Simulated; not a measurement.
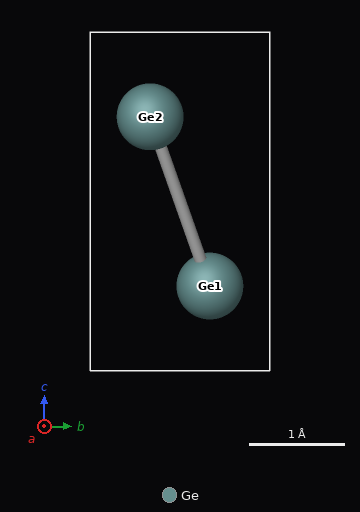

The structure as given in the input (ball-and-stick view of the cell of the calculation, along the a axis; atoms are numbered from 1 in the order of the input). An atom can appear more than once, as a periodic image. Near neighbours in the periodic cell (some may lie outside the picture): Ge has 12 Ge at 2.18 Å.

**What a change does: band-structure calculation on Ge**

System: Ge (2 atoms in the cell).
Method of run A: DFT, PBEsol, PAW with the program's default frozen-core files, scalar-relativistic, no spin polarisation.

Text and figures count atoms from 1; the logs count them from 0 in places.

### The input, run A
```yaml
crystal:
  lattice:
    - [2.1790338304, 0.0, 0.0]
    - [-1.0895169152, 1.8870986529, 0.0]
    - [0.0, 0.0, 3.5627705713]
  atoms:
    - { symbol: Ge, position: [0.3333333333, 0.6666666667, 0.25] }
    - { symbol: Ge, position: [0.6666666667, 0.3333333333, 0.75] }
kpoints:
  mp_grid: { grid: [16, 16, 9] }
  band_path:
    path:
      - [0.0, 0.0, 0.0]
      - [0.5, 0.0, 0.0]
      - [0.3333333333, 0.3333333333, 0.0]
      - [0.0, 0.0, 0.0]
      - [0.0, 0.0, 0.5]
      - [0.5, 0.0, 0.5]
      - [0.3333333333, 0.3333333333, 0.5]
      - [0.0, 0.0, 0.5]
      - [0.5, 0.0, 0.5]
    npoints: 8
scf:
  occupations: { method: fermi_dirac, width: 0.08 }
hamiltonian:
  xc: pbesol
  pseudopotentials: { kind: paw }
output:
  forces: true
  stress: true
  eigenvalues: true
  populations: true
  dos: { projected: true, de: 0.2, e_range: [-14, 8] }
```

Launched with:
```bash
dft run input.yaml --threads 1 --pin off --max-ram 2048MiB --backend cpu --events-out ev --progress --plain --runs-dir out
```

Hardware: 1 thread of Intel Xeon (Granite Rapids), 32 GiB of memory available, shared host.

### Output, shortened to warnings, some set-up lines, iterations and results (run A)
```
Basis set: ecut = 420 eV, 287 PW (Γ), exchange–correlation on 30×30×48 points (8 copies of the dense FFT grid, shifted against one another)
Symmetry: 24 space group operations
k-points: 150 of 2304
Initial density: superposition of atomic densities (neutral atoms: chi_scale 0, normalization atom), corrected by the library's trained network
[...]
SCF iter   1: F=—  HF=-8490.688555 eV  |F-HF|=—  |Δ(HF+E_count)|=         —  Δρ=7.13e-2  dr2=1.82e-1  ethr=1.77e-3  ⟨swp⟩=5.4  Hψ=12034  notcnv=0
SCF iter   2: F=—  HF=-8490.666591 eV  |F-HF|=—  |Δ(HF+E_count)|=   2.20e-2  Δρ=4.08e-2  dr2=6.18e-2  ethr=6.50e-4  ⟨swp⟩=1.4  Hψ=4010  notcnv=0  defer=7
SCF iter   3: F=—  HF=-8490.648583 eV  |F-HF|=—  |Δ(HF+E_count)|=   1.80e-2  Δρ=3.41e-3  dr2=6.76e-4  ethr=2.21e-4  ⟨swp⟩=1.4  Hψ=2753  notcnv=0  defer=7
SCF iter   4: F=—  HF=-8490.647733 eV  |F-HF|=—  |Δ(HF+E_count)|=   8.50e-4  Δρ=8.24e-4  dr2=3.51e-5  ethr=2.41e-6  ⟨swp⟩=2.0  Hψ=4790  notcnv=0  defer=8
SCF iter   5: F=—  HF=-8490.647869 eV  |F-HF|=—  |Δ(HF+E_count)|=   1.36e-4  Δρ=7.67e-5  dr2=2.71e-7  ethr=1.25e-7  ⟨swp⟩=2.0  Hψ=4728  notcnv=0  defer=8
SCF iter   6: F=-8490.647870 eV  HF=-8490.647870 eV  |F-HF|=1.46e-9  |Δ(HF+E_count)|=   5.19e-7  Δρ=5.52e-6  dr2=1.18e-9  ethr=3.57e-10  ⟨swp⟩=7.2  Hψ=13187  notcnv=0
SCF 1 converged in 6 iterations: F = -8490.647870 eV  dr2 = 1.18e-9
NSCF: frozen V_eff on 65 k-points
SCF converged after 6 iterations
Free energy (F): -8490.647870 eV
Harris-Foulkes:  -8490.647870 eV  (|F-HF|=1.46e-9)
Internal energy: -8490.636424 eV  (E = F + TS)
E sigma→0 (E₀):  -8490.642147 eV
Entropy (-TS):   -0.011446 eV (-5.723 meV/atom)
Fermi energy:    34.147989 eV
--- Per-component energies (eV) ---
  E_band       = 322.685011
  E_kinetic    = 275.482595
  E_local      = -2567.418110  (includes V_loc(G=0)·N_el)
  E_nonlocal   = 858.399105
  E_hartree    = 1270.053679
  E_xc         = -173.119511
  E_vxc        = -159.168545  (∫ρ·V_xc dr)
  E_paw        = -3958.684123  (= ΣΔE_a)
  E_vpaw       = -624.719031  (= ΣTr[D̂ρ^β])
  E_aug_tail   = 0.000701  (compensation charges beyond the density's cutoff)
  E_ewald      = -4197.186634
  E_core_change = 1.835872  (= ΣΔE_core)
  E_smearing   = -0.011446  (= −TS)
  E_closure    = -0.000000  (closes the sum)
  Σ components = -8490.647870   (vs F -8490.647870, Δ=0.00e0)
--- Forces (eV/Å), atoms counted from 1 ---
  atom   1  Ge    -0.00000000    -0.00000000     0.00000000
  atom   2  Ge     0.00000000     0.00000000    -0.00000000
  max |Σ_I F_I| component: 3.70e-17 eV/Å
--- Stress (GPa, compression-positive) ---
      537.146459       0.000000       0.000000
        0.000000     537.146459      -0.000000
        0.000000      -0.000000     537.145700
  P = ⅓ Tr σ = 537.1462 GPa (5371.462 kbar)
--- Löwdin populations: 2 sites ---
  site symbol       q [e]
     0     Ge     13.9274
     1     Ge     13.9274
  spilling = 0.005189 (of n_electrons = 28.000000)
```

For run B the input was changed thus:
```diff
-  pseudopotentials: { kind: paw }
+  pseudopotentials: { kind: all_electron, lapw: { basis_error: 0.001 } }
```

How does run B compare with run A?

The total energies belong to different models, so their difference says nothing on which is more stable or more accurate. The pressure goes from 537.15 to 536.44 GPa. The number of SCF iterations is the same. On the same kind of shared host run B took about 8.3 times as long.

### Output, shortened to warnings, some set-up lines, iterations and results (run B)
```
Basis set: ecut = 422.78119032320757 eV, 287 PW (Γ), exchange–correlation at level 2
Symmetry: 24 space group operations
k-points: 150 of 2304
Initial density: superposition of atomic densities (chi_scale 0.1, normalization cell)
[...]
SCF iter   1: F=—  HF=-114133.557404 eV  |F-HF|=—  |Δ(HF+E_count)|=         —  Δρ=2.57e-2  dr2=2.46e-2  ethr=5.57e-5  ⟨swp⟩=3.2  Hψ=28903  notcnv=0
SCF iter   2: F=—  HF=-114133.354267 eV  |F-HF|=—  |Δ(HF+E_count)|=   2.03e-1  Δρ=1.37e-2  dr2=8.86e-3  ethr=5.57e-5  ⟨swp⟩=2.6  Hψ=12132  notcnv=0
SCF iter   3: F=—  HF=-114133.328479 eV  |F-HF|=—  |Δ(HF+E_count)|=   2.58e-2  Δρ=6.94e-3  dr2=2.17e-3  ethr=2.01e-5  ⟨swp⟩=2.0  Hψ=11248  notcnv=0
SCF iter   4: F=—  HF=-114133.324164 eV  |F-HF|=—  |Δ(HF+E_count)|=   4.32e-3  Δρ=1.01e-3  dr2=5.47e-5  ethr=1.24e-7  ⟨swp⟩=2.0  Hψ=19519  notcnv=0
SCF iter   5: F=—  HF=-114133.324152 eV  |F-HF|=—  |Δ(HF+E_count)|=   1.14e-5  Δρ=2.84e-5  dr2=4.21e-8  ethr=1.24e-7  ⟨swp⟩=2.0  Hψ=11248  notcnv=0
SCF iter   6: F=-114133.324152 eV  HF=-114133.324152 eV  |F-HF|=3.06e-10  |Δ(HF+E_count)|=   1.21e-7  Δρ=2.28e-6  dr2=2.29e-10  ethr=9.57e-11  ⟨swp⟩=2.8  Hψ=11668  notcnv=0
SCF 1 converged in 6 iterations: F = -114133.324152 eV  dr2 = 2.29e-10
NSCF: frozen V_eff on 65 k-points
SCF converged after 6 iterations
Free energy (F): -114133.324152 eV
Harris-Foulkes:  -114133.324152 eV  (|F-HF|=3.06e-10)
Internal energy: -114133.312738 eV  (E = F + TS)
E sigma→0 (E₀):  -114133.318445 eV
Entropy (-TS):   -0.011414 eV (-5.707 meV/atom)
Fermi energy:    38.521038 eV
--- Per-component energies (eV) ---
  E_band       = -962.405736
  E_kinetic    = 116661.010066
  E_xc         = -4282.493031
  E_electrostatic = -226511.829774  (all electrons and nuclei)
  E_smearing   = -0.011414  (= −TS)
  E_closure    = 0.000000  (closes the sum)
  E_atoms      = -114139.838039  (free atoms, spherical and without spin; not in F)
  Σ components = -114133.324152   (vs F -114133.324152, Δ=0.00e0)
  Basis errors (estimates in eV, not in F): energy 1.9e-4 per atom: plane waves 1.8e-4 (1.3e-4 summed), levels above the bands 9.1e-66, relativity 5.8e-9, radial functions 8.1e-6, core shells 5.9e-11; eigenvalues (radial functions only) 1.4e-6; not estimated: angular momenta, meshes, grids; target …
--- Forces (eV/Å), atoms counted from 1 ---
  atom   1  Ge    -0.00000000    -0.00000000     0.00000000
  atom   2  Ge     0.00000000     0.00000000    -0.00000000
  max |Σ_I F_I| component: 3.70e-17 eV/Å
--- Stress (GPa, compression-positive) ---
      536.384516       0.000000       0.000000
        0.000000     536.384516      -0.000000
        0.000000      -0.000000     536.542736
  P = ⅓ Tr σ = 536.4373 GPa (5364.373 kbar)
--- Löwdin populations: 2 sites ---
  site symbol       q [e]
     0     Ge     31.9240
     1     Ge     31.9240
  spilling = 0.002375 (of n_electrons = 64.000000)
```

### The two runs side by side

```tsv
quantity	run A	run B
outcome	converged	converged
free energy per atom (eV)	−4245.3239	−57066.6621
energy per atom, smearing taken to zero (eV)	−4245.3211	−57066.6592
pressure (GPa)	537.15	536.44
largest force (eV/Å)	0.000	0.000
SCF iterations	6	6
irreducible k-points	150	150
plane waves at Γ	287	287
wall time (shared host)	2.6 s	21 s
```

For run A: The cell is under a pressure of 537 GPa at this level, so it is not at its volume of zero pressure. For run B: The cell is under a pressure of 536 GPa at this level, so it is not at its volume of zero pressure.
